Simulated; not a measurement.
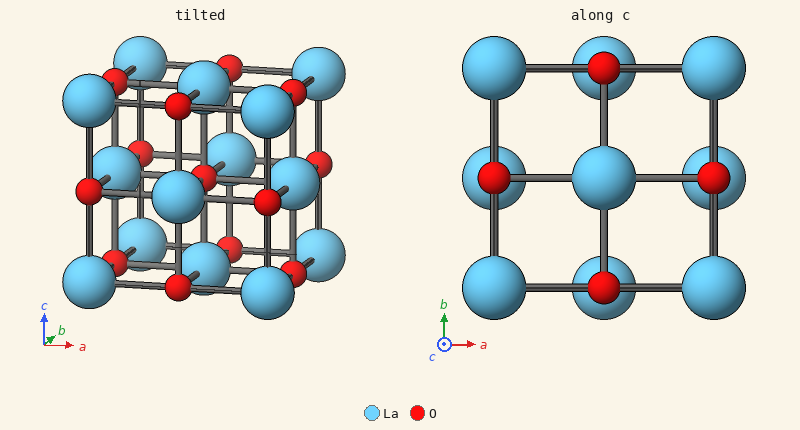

Structure drawing (ball-and-stick), viewed slightly off an axis and along the c axis. Thin lines show the conventional unit cell, with boundary atoms drawn in all their periodic places. Cell: a = 5.17 Å, b = 5.17 Å, c = 5.17 Å, α = 90.00°, β = 90.00°, γ = 90.00°.

Note that this is a generated cell, made by putting these elements into a known structure type (the compound may or may not exist in this form), and that it hasn't been relaxed. It was run through an electronic-structure code as a DFT input.

**What can be read from this drawing?**

The formula is LaO. The lattice is face-centred cubic and the space group Fm-3m (No. 225). The prototype is rock salt (NaCl type). The cell holds 8 atoms (4 La, 4 O), Z = 4. La is coordinated by six O in an octahedral arrangement at about 2.6 Å. Each O atom is coordinated by six La in an octahedral arrangement at about 2.6 Å. The bonds build a three-dimensional framework.

Method used: DFT, PAW plane waves, PBE, spin-orbit. It ran with plane waves up to 420 eV, k-points about 0.19 Å⁻¹ apart, Fermi-Dirac smearing of 0.089 eV, no moments seeded, so the run stays non-magnetic, spinor wavefunctions.

**Metal or not?**

No gap: in this calculation bands cross the Fermi level.

**List the Bader charges.**

La +1.44 e; O -1.44 e.

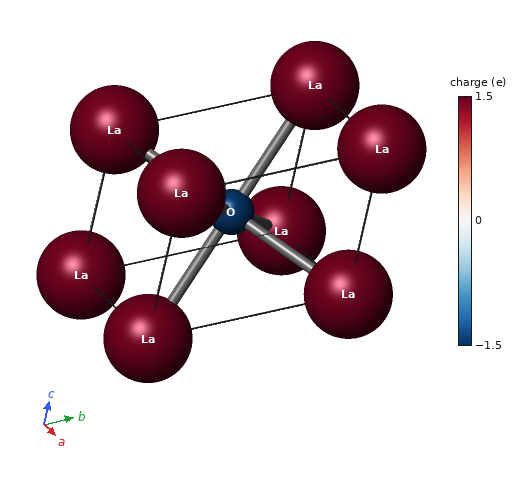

The atoms coloured by those charges. The run's cell of 2 atoms is drawn, so axes and origin can differ from the first picture.

**Has the structure come to rest?**

No. All forces vanish to within 0.01 eV/Å. The pressure is -0.6 GPa, so the cell would contract.

The run behind this (2 atoms in its input) needed 14 s (wall time) on 2 threads (processor not recorded). The program was a development build.
